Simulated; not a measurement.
SbPd

The calculation's input:

```
crystal:
  lattice:
    - [0.0, 3.0084565102, 3.0084565102]
    - [3.0084565102, 0.0, 3.0084565102]
    - [3.0084565102, 3.0084565102, 0.0]
  atoms:
    - { symbol: Pd, position: [0.0, 0.0, 0.0] }
    - { symbol: Sb, position: [0.25, 0.25, 0.25] }
basis:
  ecutwfc: 500
  ecutrho_ratio: 4
kpoints:
  mp_grid: { grid: [12, 12, 12] }
hamiltonian:
  xc: r2scan
scf:
  occupations: { method: gaussian, width: 0.05 }
output:
  forces: true
  stress: true
  eigenvalues: true
  populations: true
  write_density: true
  write_potential: true
  elf: true
  volumetric_format: npy
```

Command:

```sh
dft run input.yaml --threads 2 --pin off --max-ram 2662MiB --backend cpu --events-out ev --progress --plain --runs-dir out
```

Below, planes, directions and counts refer to the conventional cell (a = 6.02 Å, b = 6.02 Å, c = 6.02 Å, α = 90.00°, β = 90.00°, γ = 90.00°).

Space group F-43m; started from the zincblende prototype, which need not be the ambient phase; computed pressure about −2 GPa in this cell; computed without spin polarisation.

These are results of DFT r2SCAN, scalar-relativistic, plane waves, PAW, not measurements.

### What can the converged valence pseudo-density and electron localisation function tell about the bonding?

Sb–Pd (2.61 Å): ρ at the midpoint is about 0.46 e/Å³; the ELF is about 0.40 at the midpoint (no shared electron pair shows on this line).

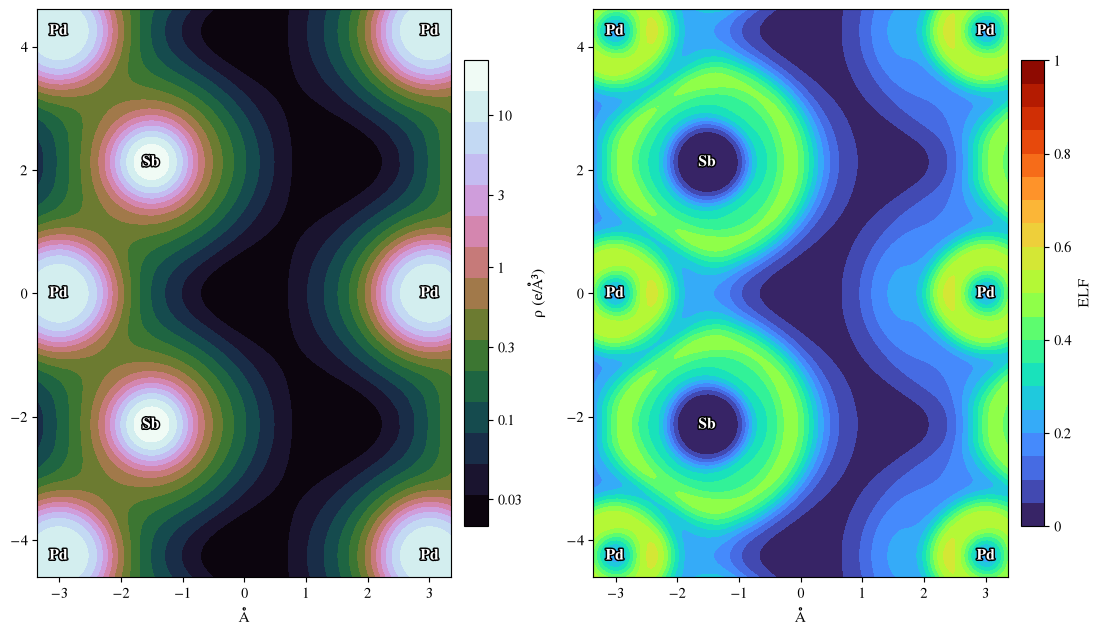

Computed valence pseudo-density and electron localisation function on the (110) plane of the conventional cell, in this order. 

Core electrons are frozen (PAW), and the valence fields are smoothed inside the atomic spheres.

The r2SCAN single point behind this (2 atoms in its input) needed 13 s of wall time on 2 threads of Arm Neoverse V1, with a peak memory of 0.52 GiB. The host was shared with other jobs. The program was a development build.
